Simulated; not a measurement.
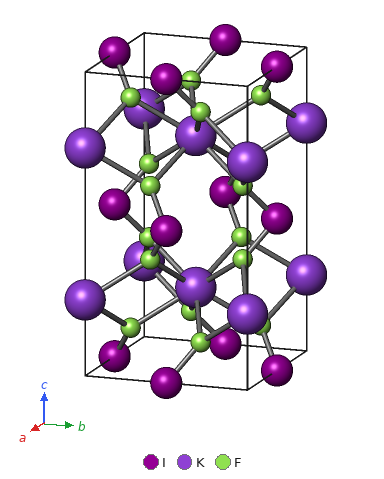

An orthographic ball-and-stick view of the structure, slightly off an axis. Atoms at the boundary of the conventional unit cell (the box) are drawn once for each face, edge or corner they touch. Cell: a = 6.25 Å, b = 6.25 Å, c = 11.32 Å, α = 90.00°, β = 90.00°, γ = 90.00°.

The geometry is that of a generated cell, made by putting these elements into a known structure type (the compound may or may not exist in this form), without relaxation. It was run through an electronic-structure code as a DFT input.

What is this?

The structure is one of KIF$_{4}$. The space group is I4/mcm (No. 140); the lattice is body-centred tetragonal. One cell contains 4 K, 4 I, 16 F, 24 atoms in all. Each I atom has four F in a square planar arrangement at about 1.9 Å around it. K is linked to eight F at about 2.8 Å. The F atoms are each bonded to two K and one I (about 2.8 Å to K, 1.9 Å to I). With all bonds counted the structure is a three-dimensional framework. Leaving out the bonds to K, what remains is separate IF4 groups.

Run with an electronic-structure code, DFT, PAW plane waves, r2SCAN and these settings: 500 eV cutoff, k-points about 0.23 Å⁻¹ apart, Methfessel-Paxton smearing of 0.013 eV, no spin polarisation.

What is the electronic character?

An insulator at this level, with a gap of 3.86 eV on the k-mesh.

State the Bader charges by element.

K +0.92 e; I +2.04 e; F -0.74 e.

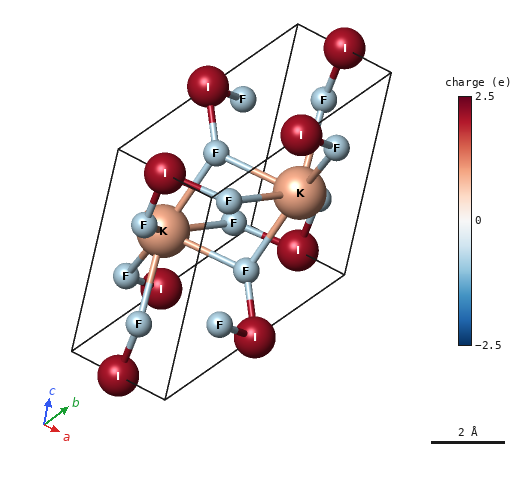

The atoms coloured by those charges. The run's cell of 12 atoms is drawn, so axes and origin can differ from the first picture.

Is the structure in equilibrium?

No. The largest force is 2.30 eV/Å, on F. The pressure is 8.6 GPa, so the cell would expand. The stress isn't hydrostatic: its largest component is 12.9 GPa in size.

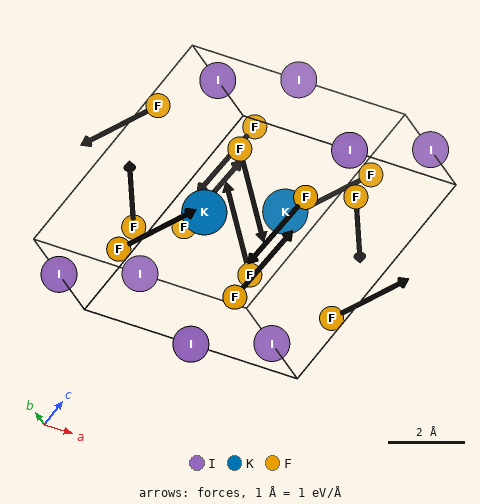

The forces as arrows. The run's cell of 12 atoms is drawn, so axes and origin can differ from the first picture.

Time and hardware: the run behind this (12 atoms in its input) took 97 s on one thread (processor not recorded). The command was `dft run input.yaml --threads 1 --pin off --max-ram 2560MiB --backend cpu --events-out ev --progress --plain --runs-dir out`. The program was a development build.
